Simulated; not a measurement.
## Single-point calculation of CdO

System: CdO (F-43m, 2 atoms in the cell).
Method: DFT, PBE, all-electron LAPW, spin-orbit coupling.

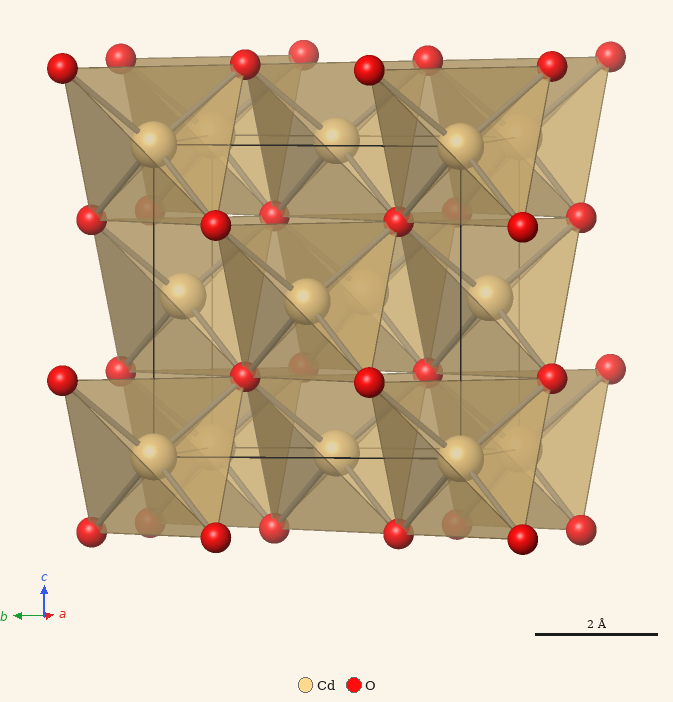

The input geometry (polyhedral view of the cell 4 times as large as that of the calculation, set on its symmetry axes, seen at an oblique angle; polyhedra are completed across the faces of the cell).

## Input file
```yaml
crystal:
  lattice:
    - [0.0, 2.567081294, 2.567081294]
    - [2.567081294, 0.0, 2.567081294]
    - [2.567081294, 2.567081294, 0.0]
  atoms:
    - { symbol: Cd, position: [0.0, 0.0, 0.0] }
    - { symbol: O, position: [0.25, 0.25, 0.25] }
  symmetry: { detect: false }
kpoints:
  mp_grid: { grid: [13, 13, 13] }
  band_path:
    path:
      - [0.0, 0.0, 0.0]
      - [-0.5, -0.5, 0.0]
      - [-0.375, -0.375, 0.25]
      - [-0.375, 0.0, 0.375]
      - [0.0, 0.0, 0.0]
      - [0.0, 0.0, 0.5]
      - [-0.5, -0.25, 0.25]
      - [-0.5, -0.5, 0.0]
    npoints: 5
scf:
  occupations: { method: fermi_dirac, width: 0.05 }
hamiltonian:
  xc: pbe
  pseudopotentials: { kind: all_electron, lapw: { basis_error: 0.0005 } }
output:
  forces: true
  stress: true
  eigenvalues: true
magnetization:
  noncollinear: true
  spin_orbit: true
```

Machine: 1 thread of Arm Neoverse V2, 24 GiB of memory available, shared host.

Launch command:
```bash
dft run input.yaml --threads 1 --pin off --max-ram 2048MiB --backend cpu --events-out ev --progress --plain --runs-dir out
```

## Log
```
LAPW: plane waves up to 9.870 Å⁻¹, error target 5.0e-4 eV per atom; Dirac's equation on spinors; O in spheres of 0.990 Å, 8 of its electrons in bands; Cd in spheres of 1.233 Å, 30 of its electrons in bands (how accurate: hamiltonian.pseudopotentials.lapw.basis_error, Limitations)
Engine: dft, aarch64-unknown-linux-gnu
Pseudopotentials: kind: all_electron
Pseudopotential: Cd, LAPW, valence charge 30, lapw/all_electron/dirac/gaussian/Cd, Dirac's equation, gaussian nucleus
Pseudopotential: O, LAPW, valence charge 8, lapw/all_electron/dirac/gaussian/O, Dirac's equation, gaussian nucleus
Functional definition: PBE
  parameter kappa = 0.804
  parameter beta = 0.06672455060314922
  exchange = pbe_x(kappa = kappa, mu = beta*pi^2/3)
  correlation = pbe_c(beta = beta)
non-collinear run that drives no moment, with spin-orbit: no starting moment large enough to seed its density (crystal.atoms[].spin), no starting occupations that ask for one, no magnetisation constraint and no magnetic field, so the semilocal B_xc is pinned to zero
Error: memory limit exceeded: the `scf loop` phase needs 10.38 GiB against the run's memory maximum of 2.00 GiB; largest carriers: full-potential states 4.27 GiB, full-potential basis 3.27 GiB, wavefunctions 2.39 GiB, unmodelled-tail allowance 0.28 GiB, plane-wave basis 0.08 GiB; a smaller basis.ecutwfc or, where none is typed, a larger hamiltonian.pseudopotentials.lapw.basis_error lowers the `full-potential` rows, and so do fewer k-points and bands; a later phase of this entry needs more than this one; a spill directory would not be enough: with 2197 of 2197 wavefunction blocks spilled the largest phase would still need 8.03 GiB
with nothing else changed it takes a maximum of at least 10.38 GiB, with nothing to spare, and 11.42 GiB leaves up to a tenth: --max-ram 11.42GiB where that set the maximum, else more of the term that did, and with no share typed, where 11.42 GiB is over 0.88 of the host's memory or its container's limit, a share of 0.88 or more that holds the maximum too (--max-ram-frac F), where one does; The budget is ten elevenths of this run's memory maximum, which was set by `override`, `--max-ram`. Only more of that lifts it, as far as the next of its terms, where there is one: `probe`, the memory found free on the host or within its container's limit (plus what this process already holds); `hard-limit-fraction`, `--max-ram-frac`'s share of the host's memory or its container's limit, at most the whole. Or run on fewer --threads (every phase holds memory for each worker), or reduce the deck (k-points, bands, cutoff, basis.xc_grid; a resume cannot: its deck is fixed); --dry-run prints the memory plan (there is none under scf.eigensolver.kind: dense, nor of a phonons: deck that is refused for the q-mesh of its integrals; under relax.cell it leaves out what runs after the relaxation; the manual's page Python interface lists what else it leaves out, under The engine at run.memory_plan())
```

## Outcome

| quantity | value |
| --- | --- |
| outcome | refused by the program |
| space group (tolerance 0.01 Å) | F-43m (216) |

## Diagnosis

Settings chosen away from the usual ones: crystal.symmetry = {"detect": false}. The program refused the input: “memory limit exceeded: the `scf loop` phase needs 10.38 GiB against the run's memory maximum of 2.00 GiB; largest carriers: full-potential states 4.27 GiB, full-potential basis 3.27 GiB, wavefunctions 2.39 GiB, unmodelled-tail allowance 0.28 GiB, plane-wave basis 0.08 GiB …”

The run behind this (2 atoms in its input) lasted 3.5 s of wall time on one thread of Arm Neoverse V2. The machine was shared with other jobs. The program was a development build.
